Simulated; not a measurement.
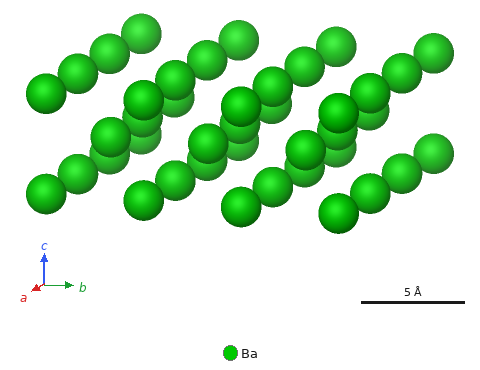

Starting frame of a dynamics run of a slab of Ba(100) (27 atoms in the cell). Style: spheres-only. Shown: the simulation cell, with the vacuum cut short, slightly off an axis.

The calculation used DFT PBE-D3(BJ), scalar-relativistic, plane waves, PAW.

The input:
```yaml
accuracy: low
crystal:
  lattice:
    - [15.06, 0.0, 0.0]
    - [0.0, 15.06, 0.0]
    - [0.0, 0.0, 17.02]
  atoms:
    - { symbol: Ba, position: [0.0, 0.0, 0.05875442] }
    - { symbol: Ba, position: [0.33333333, 0.0, 0.05875442] }
    - { symbol: Ba, position: [0.66666667, 0.0, 0.05875442] }
    - { symbol: Ba, position: [0.0, 0.33333333, 0.05875442] }
    - { symbol: Ba, position: [0.33333333, 0.33333333, 0.05875442] }
    - { symbol: Ba, position: [0.66666667, 0.33333333, 0.05875442] }
    - { symbol: Ba, position: [0.0, 0.66666667, 0.05875442] }
    - { symbol: Ba, position: [0.33333333, 0.66666667, 0.05875442] }
    - { symbol: Ba, position: [0.66666667, 0.66666667, 0.05875442] }
    - { symbol: Ba, position: [0.16666667, 0.16666667, 0.20622797] }
    - { symbol: Ba, position: [0.5, 0.16666667, 0.20622797] }
    - { symbol: Ba, position: [0.83333333, 0.16666667, 0.20622797] }
    - { symbol: Ba, position: [0.16666667, 0.5, 0.20622797] }
    - { symbol: Ba, position: [0.5, 0.5, 0.20622797] }
    - { symbol: Ba, position: [0.83333333, 0.5, 0.20622797] }
    - { symbol: Ba, position: [0.16666667, 0.83333333, 0.20622797] }
    - { symbol: Ba, position: [0.5, 0.83333333, 0.20622797] }
    - { symbol: Ba, position: [0.83333333, 0.83333333, 0.20622797] }
    - { symbol: Ba, position: [0.0, 0.0, 0.35370152] }
    - { symbol: Ba, position: [0.33333333, 0.0, 0.35370152] }
    - { symbol: Ba, position: [0.66666667, 0.0, 0.35370152] }
    - { symbol: Ba, position: [0.0, 0.33333333, 0.35370152] }
    - { symbol: Ba, position: [0.33333333, 0.33333333, 0.35370152] }
    - { symbol: Ba, position: [0.66666667, 0.33333333, 0.35370152] }
    - { symbol: Ba, position: [0.0, 0.66666667, 0.35370152] }
    - { symbol: Ba, position: [0.33333333, 0.66666667, 0.35370152] }
    - { symbol: Ba, position: [0.66666667, 0.66666667, 0.35370152] }
basis:
  ecutwfc: 420.0
kpoints:
  mp_grid: { grid: [1, 1, 1] }
hamiltonian:
  xc: pbe
  dispersion: d3bj
scf:
  occupations: { method: fermi_dirac, width: 0.05 }
  lower_state_search: "off"
md:
  timestep: 3
  n_steps: 90
  ensemble: nve
  temperature: 600.0
  initial_velocities: maxwell_boltzmann
  seed: 429237
  constraints: [{ sites: [0, 1, 2, 3, 4, 5, 6, 7, 8] }]
```

Command:
```bash
dft run input.yaml --threads 4 --pin off --max-ram 10240MiB --backend cpu --events-out ev --progress --plain --runs-dir out
```

What does the trajectory do?

Answer. The mean temperature in the second half is 219 K (standard deviation 44 K). The first frame carries almost no forces, so kinetic energy first flows into potential energy: the temperature drops from 600 to 170 K within 165 fs, and without a thermostat its mean stays below the start. The potential energy still changes at the end, so equilibrium isn't shown. The potential energy in the second half lies on average 32.8 meV per atom above the first frame. In the second half of the run the atoms are, in the root-mean-square, this far from where they began (common drift taken out): Ba 0.43 Å. That is small against the typical shortest distance between atoms in the first frame, about 4.3 Å: the atoms vibrate about their sites and the arrangement holds.

Along the run (each row but the first and the last is the mean over the interval that it begins):

```csv
time (fs),potential energy (meV/atom),T (K)
0.0,0.0,600
45.0,14.4,433
90.0,29.3,260
135.0,36.4,177
180.0,34.2,204
225.0,28.3,271
270.0,26.1,298
```

The paths of the atoms:

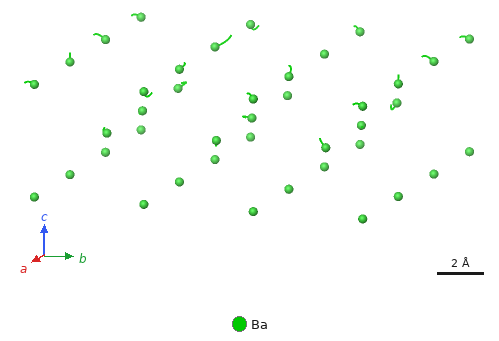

Cost: 16 min on 4 threads of Intel(R) Xeon(R) Platinum 8259CL CPU @ 2.50GHz (Skylake/Cascade Lake), on a shared host, peak memory 2.9 GiB.
